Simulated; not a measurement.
# Dielectric response of Ga2O3 (0001) films

How well do thin corundum Ga2O3 (0001) films screen a perpendicular field?

Main program and level: unnamed code; plane-wave DFT, PBE, built-in PAW (set soft_1); PAW set soft_1, in the first sound run; inputs show where later runs differ.

## (1) Starting point

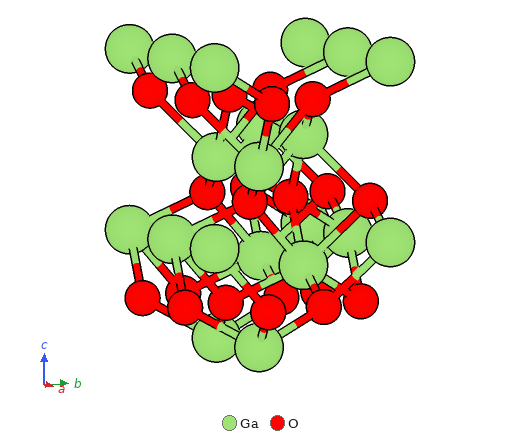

The starting structure, seen from the side, with the c axis up (gallium green, oxygen red). 2×1×1 cells are drawn. Bonds to atoms that aren't drawn are left out. Some periodic images of atoms are drawn too.

The cell holds 15 atoms: 6 Ga and 9 O. Cell: a = 4.980 Å, b = 4.980 Å, c = 24.133 Å, α = 90.0°, β = 90.0°, γ = 120.0°. It derives from Ga2O3 (corundum Ga2O3). Vacuum lies along c.

## (2) Relaxation, 15 atoms, units 3

The structure is relaxed first, because levels and dipoles at a surface follow the positions of the outer atoms.

Contents of input.yaml:

```yaml
crystal:
  lattice:
    - [4.98, 0.0, 0.0]
    - [-2.49, 4.31280651, 0.0]
    - [0.0, 0.0, 24.1330333333]
  atoms:
    - { symbol: Ga, position: [0.66666667, 0.33333333, 0.3729328127] }
    - { symbol: O, position: [0.305, 0.0, 0.4072502282] }
    - { symbol: O, position: [0.0, 0.305, 0.4072502282] }
    - { symbol: O, position: [0.695, 0.695, 0.4072502282] }
    - { symbol: Ga, position: [0.33333333, 0.66666667, 0.4415676438] }
    - { symbol: Ga, position: [0.0, 0.0, 0.4656825845] }
    - { symbol: O, position: [0.02833333, 0.66666667, 0.5] }
    - { symbol: O, position: [0.33333333, 0.36166667, 0.5] }
    - { symbol: O, position: [0.63833333, 0.97166667, 0.5] }
    - { symbol: Ga, position: [0.66666667, 0.33333333, 0.5343174155] }
    - { symbol: Ga, position: [0.33333333, 0.66666667, 0.5584323562] }
    - { symbol: O, position: [0.97166667, 0.33333333, 0.5927497718] }
    - { symbol: O, position: [0.66666667, 0.63833333, 0.5927497718] }
    - { symbol: O, position: [0.36166667, 0.02833333, 0.5927497718] }
    - { symbol: Ga, position: [0.0, 0.0, 0.6270671873] }
kpoints:
  mp_grid: { grid: [6, 6, 1] }
hamiltonian:
  xc: pbe
  pseudopotentials: { kind: paw, paw: { folder: soft_1 } }
scf:
  occupations: { method: fixed }
  convergence: { dr2_threshold: 1.0e-09 }
efield:
  axis: 3
  dipole_correction: true
  ramp_position: 0.97
  ramp_width: 0.06
relax:
  f_tol: 0.003
  max_steps: 100
output:
  eigenvalues: true
  write_potential: true
  write_density: true
  volumetric_format: npy
```

On the command line:

```console
dft run input.yaml --threads 4 --pin off --max-ram 8192MiB --backend cpu --events-out ev --progress --plain --runs-dir out
```

Numbers of over 12 decimals in the logs are rounded to 6 here.

Output:

```text
Engine: dft, x86_64-unknown-linux-gnu
Pseudopotentials: kind: paw
Pseudopotential: Ga, paw, valence charge 13, recommended cutoff 420 eV (normal), soft_1/Ga.paw
Pseudopotential: O, paw, valence charge 6, recommended cutoff 420 eV (normal), soft_1/O.paw
Functional definition: PBE
  parameter kappa = 0.804
  parameter beta = 0.066725
  exchange = pbe_x(kappa = kappa, mu = beta*pi^2/3)
  correlation = pbe_c(beta = beta)
Crystal: 15 atoms, lattice volume = 518.324 Å³
Basis set: ecut = 420 eV, 10131 PW (Γ), exchange–correlation on 72×72×324 points (8 copies of the dense FFT grid, shifted against one another)
Bands: 81, of which v1, the nominal top of the filled ones, is band 66 counted from 1 (65 counted from 0)
Symmetry: 3 space group operations
k-points: 8 of 36 (time reversal used)
Non-local potential: Ga, projectors of the file, l = 0: 2, l = 1: 2, l = 2: 3, l = 3: 1
Non-local potential: O, projectors of the file, l = 0: 2, l = 1: 2, l = 2: 1
PAW form: soft (Blöchl's): semilocal exchange-correlation on the pseudo side does not see the compensation charge
PAW one-centre angular grid: Ga, 590 points (default); XC on 64 Gauss nodes
PAW one-centre angular grid: O, 110 points (default); XC on 64 Gauss nodes
Initial density: superposition of atomic densities (neutral atoms: chi_scale 0, normalization atom)
Initial wavefunctions: pseudopotential atomic-orbital guess
Functional: x = pbe(κ = 0.804, μ = 0.219515), c = pbe(β = 0.066725)
SCF iter   1: F=—  HF=-27821.061152 eV  |F-HF|=—  |Δ(HF+E_count)|=         —  Δρ=1.05e-1  dr2=6.31e1  ethr=3.10e-3  p=0.000 e·Å  D=2.83e-13 V/Å  ΔV_dip=-0.00 eV  dr2_dipole=2.74e-9  V_vac-E_F(+/−)=11.20/11.20 eV  ⟨swp⟩=4.6  Hψ=2226  notcnv=0  defer=104
efield: sawtooth ramp at fractional position 0.9700 (set: `efield.ramp_position`, or a place that a band, a saddle search or an elastic batch's reference lends), width 0.0600; the density the first Hamiltonian is built on has a dipole p = 0.000 e·Å; the dipole correction subtracts the counter field D = 2.83e-13 V/Å, which shifts the + side's vacuum level by -0.00 eV against the − side's; the planar-averaged density in the ramp window peaks in size at 3.0e-7 e/Å³
preconditioner: auto → Resta (q_TF=auto, 2.172 Å⁻¹)  ε∞=2.3  [insulator: Δε(μ)=3.985 eV  Ē_g=16.635 eV  n_scr=94 (ndim 8)  ℏωp=18.7 eV  f_vac=0.640  ε∞_Penn≈2.3  vacuum switching on, ρ_ref=2.0e-2 e/Å³]
SCF iter   2: F=—  HF=-27805.609601 eV  |F-HF|=—  |Δ(HF+E_count)|=    1.55e1  Δρ=5.48e-2  dr2=9.44e0  ethr=3.10e-3  p=-0.000 e·Å  D=-1.37e-5 V/Å  ΔV_dip=0.00 eV  dr2_dipole=2.63e-7  V_vac-E_F(+/−)=3.79/3.79 eV  ⟨swp⟩=4.0  Hψ=1536  notcnv=0  defer=104  κ⁻¹=1.0e0(r=1)
density mixer auto → broyden: gapped, with many states about μ (density of states about μ 1.07 of a free-electron gas's, 94 screened modes)
SCF iter   3: F=—  HF=-27804.135384 eV  |F-HF|=—  |Δ(HF+E_count)|=    1.47e0  Δρ=1.82e-2  dr2=1.82e0  ethr=3.10e-3  p=0.000 e·Å  D=6.08e-5 V/Å  ΔV_dip=-0.00 eV  dr2_dipole=1.49e-7  V_vac-E_F(+/−)=5.66/5.66 eV  ⟨swp⟩=2.4  Hψ=1281  notcnv=0  defer=100  κ⁻¹=9.8e-3(r=2)
SCF iter   4: F=—  HF=-27803.843001 eV  |F-HF|=—  |Δ(HF+E_count)|=   2.92e-1  Δρ=8.93e-3  dr2=1.78e-1  ethr=1.38e-3  p=-0.000 e·Å  D=-5.37e-6 V/Å  ΔV_dip=0.00 eV  dr2_dipole=3.07e-8  V_vac-E_F(+/−)=4.47/4.47 eV  ⟨swp⟩=2.2  Hψ=808  notcnv=0  defer=104  κ⁻¹=3.8e-3(r=3)
SCF iter   5: F=—  HF=-27803.861714 eV  |F-HF|=—  |Δ(HF+E_count)|=   1.87e-2  Δρ=2.50e-3  dr2=9.28e-2  ethr=1.35e-4  p=0.000 e·Å  D=1.43e-5 V/Å  ΔV_dip=-0.00 eV  dr2_dipole=3.48e-7  V_vac-E_F(+/−)=4.10/4.10 eV  ⟨swp⟩=2.2  Hψ=998  notcnv=0  defer=104  κ⁻¹=6.9e-5(r=4)
SCF iter   6: F=—  HF=-27803.849185 eV  |F-HF|=—  |Δ(HF+E_count)|=   1.25e-2  Δρ=1.03e-3  dr2=9.44e-3  ethr=7.03e-5  p=-0.000 e·Å  D=-9.02e-5 V/Å  ΔV_dip=0.00 eV  dr2_dipole=9.45e-6  V_vac-E_F(+/−)=4.24/4.24 eV  ⟨swp⟩=2.0  Hψ=631  notcnv=0  defer=104  κ⁻¹=3.6e-5(r=5)
SCF iter   7: F=—  HF=-27803.848694 eV  |F-HF|=—  |Δ(HF+E_count)|=   4.91e-4  Δρ=7.76e-4  dr2=7.08e-3  ethr=7.15e-6  p=0.002 e·Å  D=5.36e-4 V/Å  ΔV_dip=-0.01 eV  dr2_dipole=2.43e-5  V_vac-E_F(+/−)=4.30/4.31 eV  ⟨swp⟩=2.0  Hψ=1046  notcnv=0  defer=104  κ⁻¹=1.7e-5(r=6)
SCF iter   8: F=—  HF=-27803.849128 eV  |F-HF|=—  |Δ(HF+E_count)|=   4.34e-4  Δρ=4.89e-4  dr2=1.72e-3  ethr=5.36e-6  p=-0.000 e·Å  D=-1.59e-4 V/Å  ΔV_dip=0.00 eV  dr2_dipole=1.17e-5  V_vac-E_F(+/−)=4.25/4.25 eV  ⟨swp⟩=2.0  Hψ=592  notcnv=0  defer=104  κ⁻¹=2.9e-6(r=7)
SCF iter   9: F=—  HF=-27803.848925 eV  |F-HF|=—  |Δ(HF+E_count)|=   2.03e-4  Δρ=2.43e-4  dr2=4.05e-4  ethr=1.30e-6  p=0.000 e·Å  D=1.26e-4 V/Å  ΔV_dip=-0.00 eV  dr2_dipole=2.49e-5  V_vac-E_F(+/−)=4.27/4.27 eV  ⟨swp⟩=2.1  Hψ=703  notcnv=0  defer=104  κ⁻¹=1.5e-6(r=8)
SCF iter  10: F=—  HF=-27803.848912 eV  |F-HF|=—  |Δ(HF+E_count)|=   1.31e-5  Δρ=2.31e-4  dr2=3.17e-4  ethr=3.07e-7  p=0.000 e·Å  D=6.25e-5 V/Å  ΔV_dip=-0.00 eV  dr2_dipole=7.58e-6  V_vac-E_F(+/−)=4.27/4.27 eV  ⟨swp⟩=1.0  Hψ=574  notcnv=0  defer=97  κ⁻¹=1.1e-7(r=8)
SCF iter  11: F=—  HF=-27803.848882 eV  |F-HF|=—  |Δ(HF+E_count)|=   2.98e-5  Δρ=1.12e-4  dr2=1.31e-4  ethr=2.40e-7  p=0.000 e·Å  D=3.40e-5 V/Å  ΔV_dip=-0.00 eV  dr2_dipole=5.48e-6  V_vac-E_F(+/−)=4.27/4.28 eV  ⟨swp⟩=2.2  Hψ=648  notcnv=0  defer=91  κ⁻¹=5.4e-7(r=8)
SCF iter  12: F=—  HF=-27803.848863 eV  |F-HF|=—  |Δ(HF+E_count)|=   1.93e-5  Δρ=5.56e-5  dr2=3.95e-5  ethr=9.94e-8  p=0.000 e·Å  D=4.61e-5 V/Å  ΔV_dip=-0.00 eV  dr2_dipole=1.26e-6  V_vac-E_F(+/−)=4.28/4.28 eV  ⟨swp⟩=1.0  Hψ=574  notcnv=0  defer=87  κ⁻¹=3.9e-6(r=8)
SCF iter  13: F=—  HF=-27803.848860 eV  |F-HF|=—  |Δ(HF+E_count)|=   2.77e-6  Δρ=1.74e-5  dr2=3.86e-6  ethr=2.99e-8  p=-0.000 e·Å  D=-3.25e-6 V/Å  ΔV_dip=0.00 eV  dr2_dipole=1.03e-7  V_vac-E_F(+/−)=4.28/4.28 eV  ⟨swp⟩=1.4  Hψ=630  notcnv=0  defer=81  κ⁻¹=8.7e-6(r=8)
SCF iter  14: F=—  HF=-27803.848910 eV  |F-HF|=—  |Δ(HF+E_count)|=   5.05e-5  Δρ=6.54e-6  dr2=6.14e-7  ethr=2.93e-9  p=0.000 e·Å  D=6.16e-6 V/Å  ΔV_dip=-0.00 eV  dr2_dipole=2.56e-8  V_vac-E_F(+/−)=4.29/4.29 eV  ⟨swp⟩=2.0  Hψ=834  notcnv=0  defer=75  κ⁻¹=1.2e-6(r=8)
SCF iter  15: F=—  HF=-27803.848910 eV  |F-HF|=—  |Δ(HF+E_count)|=   8.47e-8  Δρ=1.66e-6  dr2=1.19e-8  ethr=4.65e-10  p=-0.000 e·Å  D=-1.79e-8 V/Å  ΔV_dip=0.00 eV  dr2_dipole=9.75e-11  V_vac-E_F(+/−)=4.29/4.29 eV  ⟨swp⟩=2.5  Hψ=917  notcnv=0  defer=75  κ⁻¹=6.1e-7(r=8)
SCF iter  16: F=—  HF=-27803.848910 eV  |F-HF|=—  |Δ(HF+E_count)|=  1.86e-10  Δρ=9.64e-7  dr2=8.81e-9  ethr=9.02e-12  p=-0.000 e·Å  D=-3.32e-7 V/Å  ΔV_dip=0.00 eV  dr2_dipole=2.73e-10  V_vac-E_F(+/−)=4.29/4.29 eV  ⟨swp⟩=2.0  Hψ=1065  notcnv=0  defer=75  κ⁻¹=2.5e-6(r=8)
[...]
relax step   6: F+E_penalty+E_count = -27807.18971797 eV  Δ(F+E_penalty+E_count) = -7.414e-3 eV  max|allowed force component| = 4.786e-2 eV/Å  Δτ_max = 0.0317 Å  (9 SCF iters, accepted)
SCF iter   1: F=—  HF=-27807.190447 eV  |F-HF|=—  |Δ(HF+E_count)|=         —  Δρ=7.98e-4  dr2=1.09e-3  ethr=1.18e-5  p=-0.000 e·Å  D=-1.90e-7 V/Å  ΔV_dip=0.00 eV  dr2_dipole=1.35e-11  V_vac-E_F(+/−)=6.85/6.85 eV  ⟨swp⟩=3.0  Hψ=1376  notcnv=0  defer=104
efield: sawtooth ramp at fractional position 0.9700 (set: `efield.ramp_position`, or a place that a band, a saddle search or an elastic batch's reference lends), width 0.0600; the density the first Hamiltonian is built on has a dipole p = -0.000 e·Å; the dipole correction subtracts the counter field D = -1.90e-7 V/Å, which shifts the + side's vacuum level by +0.00 eV against the − side's; the planar-averaged density in the ramp window peaks in size at 4.7e-6 e/Å³
preconditioner: auto → Resta (q_TF=auto, 2.172 Å⁻¹)  ε∞=2.3  [insulator: Δε(μ)=2.926 eV  Ē_g=16.545 eV  n_scr=94 (ndim 8)  ℏωp=18.7 eV  f_vac=0.686  ε∞_Penn≈2.3  vacuum switching on, ρ_ref=2.0e-2 e/Å³]
SCF iter   2: F=—  HF=-27807.190190 eV  |F-HF|=—  |Δ(HF+E_count)|=   2.57e-4  Δρ=3.81e-4  dr2=2.58e-4  ethr=8.26e-7  p=0.000 e·Å  D=4.91e-7 V/Å  ΔV_dip=-0.00 eV  dr2_dipole=1.88e-13  V_vac-E_F(+/−)=6.83/6.83 eV  ⟨swp⟩=2.0  Hψ=1224  notcnv=0  defer=104  κ⁻¹=1.0e0(r=1)
density mixer auto → broyden: gapped, where msr1 would fit the directions that read negative (density of states about μ 0.01 of a free-electron gas's, 94 screened modes)
SCF iter   3: F=—  HF=-27807.190164 eV  |F-HF|=—  |Δ(HF+E_count)|=   2.66e-5  Δρ=1.14e-4  dr2=5.17e-5  ethr=1.95e-7  p=0.000 e·Å  D=3.94e-7 V/Å  ΔV_dip=-0.00 eV  dr2_dipole=4.73e-13  V_vac-E_F(+/−)=6.82/6.82 eV  ⟨swp⟩=2.0  Hψ=1042  notcnv=0  defer=100  κ⁻¹=3.9e-1(r=2)
SCF iter   4: F=—  HF=-27807.190168 eV  |F-HF|=—  |Δ(HF+E_count)|=   4.18e-6  Δρ=2.96e-5  dr2=4.19e-6  ethr=3.91e-8  p=0.000 e·Å  D=4.96e-7 V/Å  ΔV_dip=-0.00 eV  dr2_dipole=1.23e-14  V_vac-E_F(+/−)=6.82/6.82 eV  ⟨swp⟩=2.0  Hψ=1044  notcnv=0  defer=62  κ⁻¹=1.2e-2(r=3)
SCF iter   5: F=—  HF=-27807.190222 eV  |F-HF|=—  |Δ(HF+E_count)|=   5.37e-5  Δρ=8.81e-6  dr2=2.37e-7  ethr=3.17e-9  p=0.000 e·Å  D=5.42e-7 V/Å  ΔV_dip=-0.00 eV  dr2_dipole=7.46e-14  V_vac-E_F(+/−)=6.82/6.82 eV  ⟨swp⟩=2.0  Hψ=1061  notcnv=0  defer=62  κ⁻¹=6.2e-4(r=4)
SCF iter   6: F=—  HF=-27807.190222 eV  |F-HF|=—  |Δ(HF+E_count)|=   1.99e-7  Δρ=2.42e-6  dr2=2.10e-8  ethr=1.80e-10  p=0.000 e·Å  D=4.72e-7 V/Å  ΔV_dip=-0.00 eV  dr2_dipole=4.46e-14  V_vac-E_F(+/−)=6.82/6.82 eV  ⟨swp⟩=2.0  Hψ=1113  notcnv=0  defer=62  κ⁻¹=1.2e-4(r=5)
SCF iter   7: F=—  HF=-27807.190222 eV  |F-HF|=—  |Δ(HF+E_count)|=   3.27e-9  Δρ=1.05e-6  dr2=3.59e-9  ethr=1.59e-11  p=0.000 e·Å  D=5.00e-7 V/Å  ΔV_dip=-0.00 eV  dr2_dipole=9.37e-13  V_vac-E_F(+/−)=6.82/6.82 eV  ⟨swp⟩=2.0  Hψ=1053  notcnv=0  defer=62  κ⁻¹=4.6e-6(r=6)
SCF iter   8: F=-27807.190222 eV  HF=-27807.190222 eV  |F-HF|=3.06e-10  |Δ(HF+E_count)|=   4.75e-9  Δρ=2.69e-7  dr2=2.88e-10  ethr=1.00e-12  p=0.000 e·Å  D=1.69e-7 V/Å  ΔV_dip=-0.00 eV  dr2_dipole=9.15e-13  V_vac-E_F(+/−)=6.82/6.82 eV  ⟨swp⟩=16.0  Hψ=4986  notcnv=0
SCF 7 converged in 8 iterations: F = -27807.190222 eV  dr2 = 2.88e-10
relax step   7: F+E_penalty+E_count = -27807.19022172 eV  Δ(F+E_penalty+E_count) = -5.037e-4 eV  max|allowed force component| = 1.908e-3 eV/Å  Δτ_max = 0.0105 Å  (8 SCF iters, accepted)
WARN: The input density's exchange-correlation potential varies sharply where the density is thin. Do not read a vacuum level from v_tot or v_xc, or from such a field of the output density. On a cell that repeats whose density bears no net charge and no dipole along the vacuum's axis use v_es (v_loc + v_h of the components); under efield.dipole_correction with no amplitude use v_es + v_field, which holds any external [...]
SCF converged after 8 iterations
Stability not checked: this state was not tested for a lower state beside it, because the mixer in use, unlike msr1, does not test its closes by its own steps (another_mixer; see scf.mixing.algorithm and scf.lower_state_search)
Free energy (F): -27807.190222 eV
Harris-Foulkes:  -27807.190222 eV  (|F-HF|=3.06e-10)
Internal energy: -27807.190222 eV  (E = F + TS)
E sigma→0 (E₀):  -27807.190222 eV
Fermi energy:    -2.387199 eV
Dipole field:    D = 0.000001 V/Å  (p = 0.000003 e·Å, saw-weighted, corrected)
Work function:   Φ+ = 6.8158 eV   Φ− = 6.8158 eV
Levels:          The Fermi level and band energies are counted from a zero that moves with the ramp; work functions are not
--- Per-component energies (eV) ---
  E_band       = -1504.689834
  E_kinetic    = 2196.745308
  E_local      = -171566.554979  (includes V_loc(G=0)·N_el)
  E_nonlocal   = -51.830087
  E_hartree    = 85996.396366
  E_xc         = -1017.854858
  E_vxc        = -1151.861541  (∫ρ·V_xc dr)
  E_paw        = -13467.136379  (= ΣΔE_a)
  E_vpaw       = -2923.983937  (= ΣTr[D̂ρ^β])
  E_aug_tail   = 0.005837  (compensation charges beyond the density's cutoff)
  E_efield     = 0.000000  (sawtooth field / dipole correction)
  E_vefield    = -0.000000  (∫n·V_field dr)
  E_ewald      = 70103.038571
  E_smearing   = -0.000000  (= −TS)
  E_closure    = 0.000000  (closes the sum)
  Σ components = -27807.190222   (vs F -27807.190222, Δ=0.00e0)
--- Forces (eV/Å), atoms counted from 1 ---
  atom   1  Ga     0.00000000     0.00000000    -0.00188359
  atom   2  O      0.00003201     0.00068378     0.00097929
  atom   3  O     -0.00060818    -0.00031417     0.00097929
  atom   4  O      0.00057617    -0.00036961     0.00097929
  atom   5  Ga    -0.00000000     0.00000000     0.00190151
  atom   6  Ga     0.00000000     0.00000000    -0.00072621
  atom   7  O      0.00061601    -0.00000004     0.00000253
  atom   8  O     -0.00030797     0.00053350     0.00000253
  atom   9  O     -0.00030804    -0.00053346     0.00000253
  atom  10  Ga     0.00000000     0.00000000     0.00071978
  atom  11  Ga    -0.00000000    -0.00000000    -0.00190818
  atom  12  O      0.00003233    -0.00068416    -0.00097722
  atom  13  O      0.00057634     0.00037008    -0.00097722
  atom  14  O     -0.00060867     0.00031409    -0.00097722
  atom  15  Ga     0.00000000     0.00000000     0.00188144
  max |Σ_I F_I| component: 1.46e-6 eV/Å
--- Band table (eV; the first three rows and the last of 8) ---
  k-point 0: bands = [... 62 lower, -2.4732, -2.4732, -2.4279, -2.4279, 0.5315, 1.8159, 3.4532, 4.1404, ... 11 higher]
  k-point 1: bands = [... 62 lower, -2.6998, -2.5772, -2.4819, -2.4667, 1.1419, 2.1252, 3.6175, 4.2541, ... 11 higher]
  k-point 2: bands = [... 62 lower, -2.8170, -2.7343, -2.6358, -2.5823, 2.2385, 2.6283, 3.8463, 4.1703, ... 11 higher]
  k-point 7: bands = [... 62 lower, -2.8861, -2.5680, -2.5629, -2.5629, 2.8576, 2.8576, 4.1622, 4.1622, ... 11 higher]
--- Relaxed structure (7 steps of the walk, 7 accepted, 0 SCFs on fresh bases) ---
  F+E_penalty+E_count = -27807.19022172 eV   max|allowed force component| = 1.908e-3 eV/Å
  atoms:
    - { symbol: Ga, position: [0.666667, 0.333333, 0.402406] }
    - { symbol: O, position: [0.301968, -0.018426, 0.404249] }
    - { symbol: O, position: [0.018426, 0.320394, 0.404249] }
    - { symbol: O, position: [0.679606, 0.698032, 0.404249] }
    - { symbol: Ga, position: [0.333333, 0.666667, 0.443077] }
    - { symbol: Ga, position: [-3.035552426557881e-18, 1.6340436567519845e-19, 0.456075] }
    - { symbol: O, position: [0.016895, 0.666667, 0.500000] }
    - { symbol: O, position: [0.333333, 0.350229, 0.500000] }
    - { symbol: O, position: [0.649771, 0.983105, 0.500000] }
    - { symbol: Ga, position: [0.666667, 0.333333, 0.543925] }
    - { symbol: Ga, position: [0.333333, 0.666667, 0.556923] }
    - { symbol: O, position: [0.987061, 0.351760, 0.595751] }
    - { symbol: O, position: [0.648240, 0.635301, 0.595751] }
    - { symbol: O, position: [0.364699, 0.012939, 0.595751] }
    - { symbol: Ga, position: [-1.0160870449425435e-17, 1.6340436567519898e-19, 0.597594] }
```

Run time: 1.7 min. Hardware: 4 threads of Intel Xeon Platinum 8259CL at 2.50GHz (Skylake/Cascade Lake), shared host; peak memory 1.3 GiB; 6.3 min of CPU time.

The steps of the relaxation:

```
step  energy less that of the first step (eV)  largest force component (eV/Å)
   1                                   0.0000                          4.4930
   2                                  -1.7726                          3.0803
   3                                  -2.8811                          1.1729
   4                                  -3.2696                          0.5515
   5                                  -3.3334                          0.2993
   6                                  -3.3408                          0.0479
   7                                  -3.3413                          0.0019
```

Forces are held to the 3 operations that the run works with; a distortion that breaks them can't arise in this run.

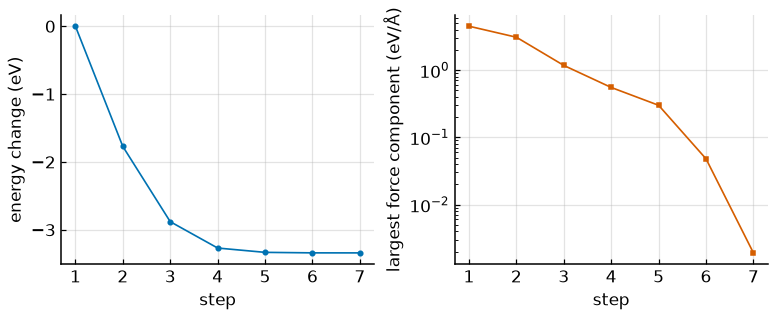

Energy and largest force along the relaxation.

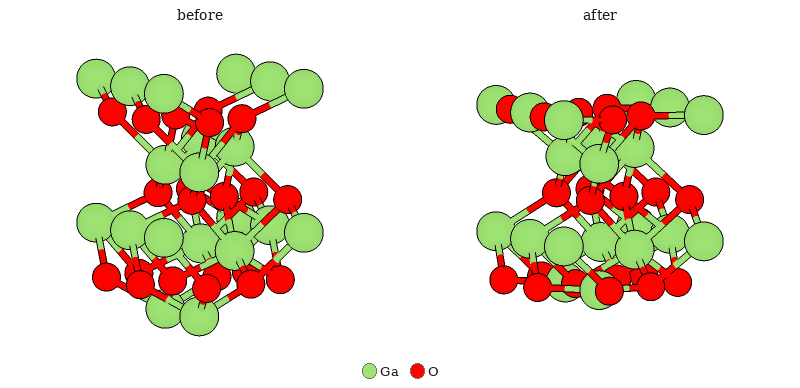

Before and after, at one scale. Bonds to atoms that aren't drawn are left out.

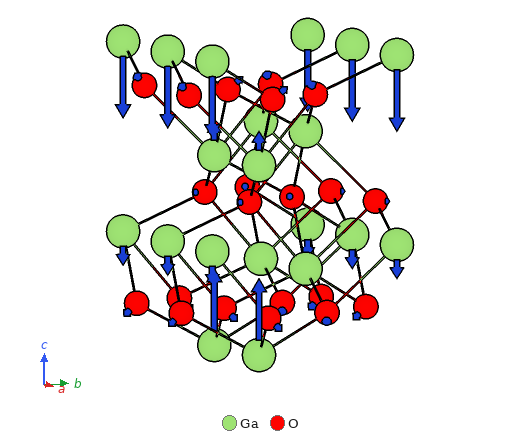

Displacements in the relaxation, exaggerated; the longest in the cell stands for 0.71 Å. Bonds to atoms that aren't drawn are left out. 2×1×1 cells are drawn. Some periodic images of atoms are drawn too.

The atoms that moved most (Å):

```
atom      dx      dy      dz  length
 Ga1   0.000   0.000   0.711   0.711
Ga15   0.000   0.000  -0.711   0.711
Ga10   0.000   0.000   0.232   0.232
 Ga6   0.000   0.000  -0.232   0.232
  O3   0.053   0.066  -0.072   0.112
  O4  -0.084   0.013  -0.072   0.112
  O2   0.031  -0.079  -0.072   0.112
 O13  -0.084  -0.013   0.072   0.112
```

This step gave:

```yaml
gap_on_the_k_mesh: 2.919 eV
dipole_along_the_normal: 2.77e-6 e·Å
ionisation_energy_upper_face: 6.816 eV
electron_affinity_upper_face: 3.897 eV
```

(Part 1 of 5 ends here.)

[Logs are printed without paths, hosts, clocks, repeated set-up lines and the standing remarks that a program may print on its own settings, such as how far it seeks lower states.]

[Hosts, paths, dates, database ids (printed as entryN), source tags and the programs' standing remarks are cut or masked in the printed files.]

[Maps of the electrostatic potential energy from the program leave out the sawtooth potential of an applied field or a dipole correction, so their vacuum need not be flat; planar profiles and work functions include it.]
